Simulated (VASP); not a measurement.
**Band-structure calculation of ZnS**

The run: band-structure calculation of ZnS (I-4m2, 2 atoms in the cell). Method and program: DFT, r2SCAN, plane waves, PAW (VASP 6.6.1).

The structure was built on a prototype by a generator. The geometry comes from this level: r2SCAN (a point of a series of strains). It belongs to a series of runs on one base structure; here: uniaxial_z strain +1.0%.

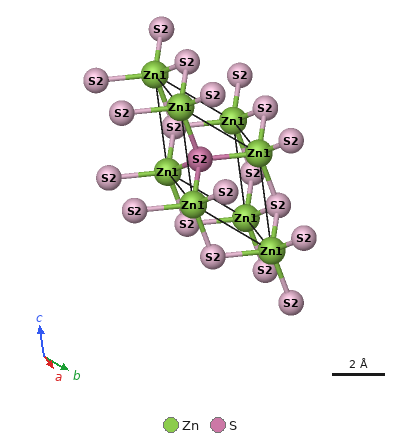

**Figure 1.** The structure (ball-and-stick view of the reduced cell, seen slightly off an axis; neighbours outside the cell are drawn fainter; atoms are numbered from 1 in the order of the input). Near neighbours in the crystal (not all of them lie inside the picture): Zn has 4 S at 2.34 Å; S has 4 Zn at 2.34 Å.

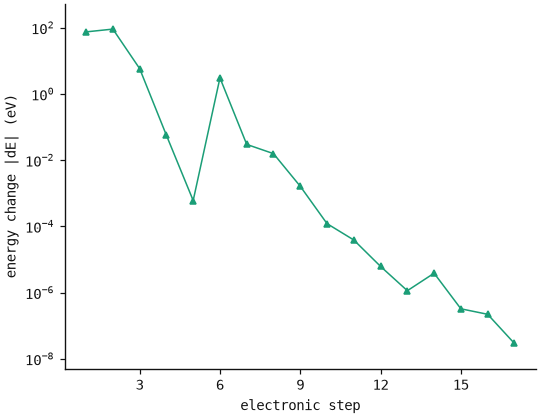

**Figure 2.** Convergence of the self-consistent field: energy change |dE| against the electronic step. It takes 17 electronic steps. The density is held fixed in the first few steps, and dE rises again when its update begins.

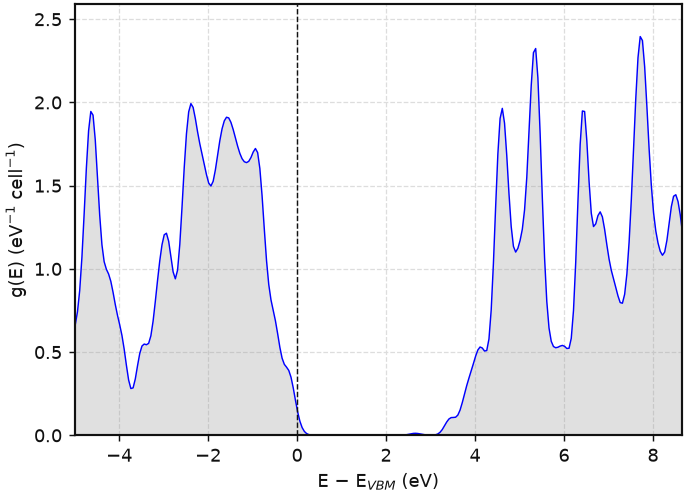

**Figure 3.** Density of states (the curve is built from the levels of the k mesh with Gaussians 0.3 eV wide, which also blur the band edges), with energies from the valence-band top. There is a gap of 2.66 eV on the k-point mesh. Small ripples come from the finite k-point mesh.

The input that produced these results follows, with the program's output.

### INCAR
```
ENCUT = 520.000000
SIGMA = 0.010000
EDIFF = 1.00e-07
ALGO = Normal
METAGGA = R2SCAN
PREC = Accurate
IBRION = -1
ISIF = 2
ISMEAR = 0
NBANDS = 16
NELM = 120
NSW = 0
LASPH = .TRUE.
LCHARG = .TRUE.
LELF = .TRUE.
LWAVE = .FALSE.
LREAL = .FALSE.
```

### KPOINTS
```
KPOINTS created by Atomic Simulation Environment
0
Gamma
8 8 8
0 0 0
```

### KPOINTS_OPT
```
special points
6
Reciprocal
0.0000000000 0.0000000000 0.0000000000 1
-0.5000000000 -0.5000000000 0.0000000000 1
-0.3750000000 -0.3750000000 0.2500000000 1
-0.3750000000 0.0000000000 0.3750000000 1
0.0000000000 0.0000000000 0.5000000000 1
-0.5000000000 -0.2500000000 0.2500000000 1
```

### POSCAR
```
Zn S
 1.0000000000000000
     0.0000000000000000    2.6940858314999998    2.7210266899000000
     2.6940858314999998    0.0000000000000000    2.7210266899000000
     2.6940858314999998    2.6940858314999998    0.0000000000000000
 Zn  S
   1   1
Cartesian
  0.0000000000000000  0.0000000000000000  0.0000000000000000
  1.3470429157499999  1.3470429157499999  1.3605133449500000
```

Command:
```bash
mpirun -np 1 vasp_std
```

### OSZICAR
```
N       E                     dE             d eps       ncg     rms          rms(c)
DAV:   1     0.750344317922E+02    0.75034E+02   -0.90845E+03  1896   0.137E+03
DAV:   2    -0.160471845303E+02   -0.91082E+02   -0.85196E+02  2120   0.263E+02
DAV:   3    -0.218832369163E+02   -0.58361E+01   -0.58110E+01  2384   0.655E+01
DAV:   4    -0.219396788665E+02   -0.56442E-01   -0.56432E-01  2312   0.675E+00
DAV:   5    -0.219402833896E+02   -0.60452E-03   -0.60451E-03  2464   0.658E-01    0.709E+00
DAV:   6    -0.188774334815E+02    0.30628E+01   -0.14553E+00  1968   0.373E+01    0.634E+00
DAV:   7    -0.188474973104E+02    0.29936E-01   -0.42303E-01  2384   0.104E+01    0.369E+00
DAV:   8    -0.188632431990E+02   -0.15746E-01   -0.31842E-02  2424   0.169E+00    0.118E+00
DAV:   9    -0.188648704361E+02   -0.16272E-02   -0.31246E-03  2448   0.127E+00    0.105E-01
DAV:  10    -0.188649914800E+02   -0.12104E-03   -0.84979E-04  2312   0.305E-01    0.735E-02
DAV:  11    -0.188650302747E+02   -0.38795E-04   -0.21571E-04  2408   0.378E-01    0.352E-02
DAV:  12    -0.188650364489E+02   -0.61742E-05   -0.71369E-05  2328   0.212E-01    0.106E-02
DAV:  13    -0.188650375885E+02   -0.11396E-05   -0.56040E-06  2528   0.404E-02    0.519E-03
DAV:  14    -0.188650414396E+02   -0.38511E-05   -0.93838E-07  2408   0.101E-02    0.158E-03
DAV:  15    -0.188650417634E+02   -0.32372E-06   -0.55267E-08  1288   0.345E-03    0.105E-03
DAV:  16    -0.188650419843E+02   -0.22096E-06   -0.19947E-08  1200   0.150E-03    0.199E-04
DAV:  17    -0.188650420135E+02   -0.29154E-07   -0.21484E-09  1136   0.395E-04
   1 F= -.18865042E+02 E0= -.18865042E+02  d E =-.302250E-22
       N       E                     dE             ncg
DAV:   1     0.176292722575E+04   -0.34706E+04      192
DAV:   2     0.122218081087E+04   -0.54075E+03      216
DAV:   3     0.119171080022E+04   -0.30470E+02      248
DAV:   4     0.119145241236E+04   -0.25839E+00      240
DAV:   5     0.119144982581E+04   -0.25866E-02      232
DAV:   6     0.119144978311E+04   -0.42698E-04      232
DAV:   7     0.119144978223E+04   -0.88348E-06      264
DAV:   8     0.119144978221E+04   -0.17360E-07      184
```

### Parts of OUTCAR
```
k-points           NKPTS =     59   k-points in BZ     NKDIM =     59   number of bands    NBANDS=     16

   NELECT =      18.0000    total number of electrons

   dimension x,y,z NGX =    28 NGY =   28 NGZ =   28
   dimension x,y,z NGXF=    56 NGYF=   56 NGZF=   56

  energy-cutoff  :      520.00
  volume of cell :       39.50
      direct lattice vectors                 reciprocal lattice vectors
     0.000000000  2.694085831  2.721026690    -0.185591711  0.185591711  0.183754170
     2.694085831  0.000000000  2.721026690     0.185591711 -0.185591711  0.183754170
     2.694085831  2.694085831  0.000000000     0.185591711  0.185591711 -0.183754170

 k-points in reciprocal lattice and weights: KPOINTS created by Atomic Simulation Env
   0.00000000  0.00000000  0.00000000       0.002
   0.12500000  0.00000000  0.00000000       0.016
   0.25000000  0.00000000  0.00000000       0.016
   0.37500000  0.00000000  0.00000000       0.016
   0.50000000  0.00000000  0.00000000       0.008
   0.12500000  0.12500000  0.00000000       0.004
   0.25000000  0.12500000  0.00000000       0.016
   0.37500000  0.12500000  0.00000000       0.016
   0.50000000  0.12500000  0.00000000       0.016
  -0.37500000  0.12500000  0.00000000       0.016
  -0.25000000  0.12500000  0.00000000       0.016
  -0.12500000  0.12500000  0.00000000       0.008
   0.25000000  0.25000000  0.00000000       0.004
   0.37500000  0.25000000  0.00000000       0.016
   0.50000000  0.25000000  0.00000000       0.016
  -0.37500000  0.25000000  0.00000000       0.016
  -0.25000000  0.25000000  0.00000000       0.008
   0.37500000  0.37500000  0.00000000       0.004
   0.50000000  0.37500000  0.00000000       0.016
  -0.37500000  0.37500000  0.00000000       0.008
   0.50000000  0.50000000  0.00000000       0.002
   0.12500000  0.00000000  0.12500000       0.008
   0.25000000  0.00000000  0.12500000       0.031
   0.37500000  0.00000000  0.12500000       0.031
   0.50000000  0.00000000  0.12500000       0.031
  -0.37500000 -0.00000000  0.12500000       0.031
  -0.25000000 -0.00000000  0.12500000       0.031
  -0.12500000 -0.00000000  0.12500000       0.016
   0.37500000  0.25000000  0.12500000       0.016
   0.50000000  0.25000000  0.12500000       0.031
  -0.37500000  0.25000000  0.12500000       0.031
  -0.25000000  0.25000000  0.12500000       0.031
  -0.12500000  0.25000000  0.12500000       0.016
   0.50000000  0.37500000  0.12500000       0.016
  -0.37500000  0.37500000  0.12500000       0.031
  -0.25000000  0.37500000  0.12500000       0.016
  -0.37500000  0.50000000  0.12500000       0.008
   0.25000000  0.00000000  0.25000000       0.008
   0.37500000  0.00000000  0.25000000       0.031
   0.50000000  0.00000000  0.25000000       0.031
  -0.37500000 -0.00000000  0.25000000       0.031
  -0.25000000 -0.00000000  0.25000000       0.016
   0.37500000  0.12500000  0.25000000       0.016
   0.50000000  0.12500000  0.25000000       0.031
  -0.37500000  0.12500000  0.25000000       0.016
  -0.37500000  0.37500000  0.25000000       0.016
  -0.25000000  0.37500000  0.25000000       0.031
  -0.12500000  0.37500000  0.25000000       0.016
  -0.25000000  0.50000000  0.25000000       0.008
   0.37500000  0.00000000  0.37500000       0.008
   0.50000000  0.00000000  0.37500000       0.031
  -0.37500000 -0.00000000  0.37500000       0.016
   0.50000000  0.12500000  0.37500000       0.016
  -0.37500000  0.12500000  0.37500000       0.031
  -0.25000000  0.12500000  0.37500000       0.016
  -0.12500000  0.50000000  0.37500000       0.008
   0.50000000  0.00000000  0.50000000       0.004
  -0.37500000  0.12500000  0.50000000       0.008
  -0.25000000  0.25000000  0.50000000       0.004

 E-fermi :   1.8960

 k-point     1 :       0.0000    0.0000    0.0000
  band No.  band energies     occupation
      1     -11.8466      2.00000
      2      -4.6786      2.00000
      3      -4.6727      2.00000
      4      -4.6727      2.00000
      5      -4.1314      2.00000
      6      -4.1293      2.00000
      7       1.7952      2.00000
      8       1.8318      2.00000
      9       1.8319      2.00000
     10       4.4886      0.00000
     11       8.7237      0.00000
     12       8.7238      0.00000
     13       8.7244      0.00000
     14      14.0311      0.00000
     15      14.2085      0.00000
     16      14.3545      0.00000

 k-point     2 :       0.1250    0.0000    0.0000
  band No.  band energies     occupation
      1     -11.7275      2.00000
      2      -4.6713      2.00000
      3      -4.6543      2.00000
      4      -4.6504      2.00000
      5      -4.1327      2.00000
      6      -4.1312      2.00000
      7       0.7341      2.00000
      8       1.6553      2.00000
      9       1.6849      2.00000
     10       5.2798      0.00000
     11       8.6192      0.00000
     12       8.9839      0.00000
     13       8.9894      0.00000
     14      13.4436      0.00000
     15      13.5786      0.00000
     16      15.1560      0.00000

 k-point     3 :       0.2500    0.0000    0.0000
  band No.  band energies     occupation
      1     -11.4167      2.00000
      2      -4.6167      2.00000
      3      -4.6053      2.00000
      4      -4.6007      2.00000
      5      -4.1291      2.00000
      6      -4.1285      2.00000
      7      -1.0270      2.00000
      8       1.3215      2.00000
      9       1.3631      2.00000
     10       5.8241      0.00000
     11       9.2579      0.00000
     12       9.3573      0.00000
     13       9.3768      0.00000
     14      13.2960      0.00000
     15      13.3456      0.00000
     16      14.6101      0.00000

 k-point     4 :       0.3750    0.0000    0.0000
  band No.  band energies     occupation
      1     -11.0648      2.00000
      2      -4.5672      2.00000
      3      -4.5596      2.00000
      4      -4.3838      2.00000
      5      -4.1142      2.00000
      6      -4.1110      2.00000
      7      -2.6020      2.00000
      8       1.0224      2.00000
      9       1.0746      2.00000
     10       5.7192      0.00000
     11       9.2716      0.00000
     12       9.3521      0.00000
     13      10.6408      0.00000
     14      14.2615      0.00000
     15      14.4856      0.00000
     16      14.5339      0.00000

 k-point     5 :       0.5000    0.0000    0.0000
  band No.  band energies     occupation
      1     -10.9036      2.00000
      2      -4.5543      2.00000
      3      -4.5459      2.00000
      4      -4.1033      2.00000
      5      -4.0993      2.00000
      6      -3.9329      2.00000
      7      -3.5665      2.00000
      8       0.9059      2.00000
      9       0.9622      2.00000
     10       5.6315      0.00000
     11       9.1725      0.00000
     12       9.2597      0.00000
     13      11.2320      0.00000
     14      14.6710      0.00000
     15      15.8383      0.00000
     16      15.9170      0.00000

 [... the levels of 53 k-points are left out ...]

 k-point    59 :      -0.2500    0.2500    0.5000
  band No.  band energies     occupation
      1     -10.5743      2.00000
      2      -4.5207      2.00000
      3      -4.3798      2.00000
      4      -4.1969      2.00000
      5      -4.1763      2.00000
      6      -3.7322      2.00000
      7      -2.7897      2.00000
      8      -0.9749      2.00000
      9      -0.9717      2.00000
     10       7.8247      0.00000
     11       8.3689      0.00000
     12      10.1956      0.00000
     13      10.4593      0.00000
     14      15.2281      0.00000
     15      16.5229      0.00000
     16      17.5438      0.00000

  Total       -0.1351147     -0.1351147     -0.2342225      0.0000000     -0.0000000      0.0000000
  in kB       -5.4805933     -5.4805933     -9.5006544      0.0000000     -0.0000000      0.0000000
  external PRESSURE =      -6.8206136 kB  Pullay stress =       0.0000000 kB

 POSITION                                       TOTAL-FORCE (eV/Angst)
 -----------------------------------------------------------------------------------
      0.00000      0.00000      0.00000        -0.000000     -0.000000      0.000000
      1.34704      1.34704      1.36051         0.000000      0.000000     -0.000000
 -----------------------------------------------------------------------------------
    total drift:                                0.000016      0.000016      0.000001

  FREE ENERGIE OF THE ION-ELECTRON SYSTEM (eV)
  ---------------------------------------------------
  free  energy   TOTEN  =       -18.8650420135 eV

  energy  without entropy=      -18.8650420135  energy(sigma->0) =      -18.86504201
```

### Key numbers

```tsv
quantity	value
outcome	converged
space group (tolerance 0.01 Å)	I-4m2 (119)
electrons treated	18
free energy	−18.8650 eV
Fermi energy	1.896 eV
band gap	2.66 eV
pressure	−0.68 GPa
largest force (length of the vector)	under 0.001 eV/Å
hardware	1 CPU thread, shared host
wall time	2 min
peak memory	0.2 GiB
```

Hardware used: one MPI rank of Intel Xeon Platinum 8488C. The machine was shared with other jobs.
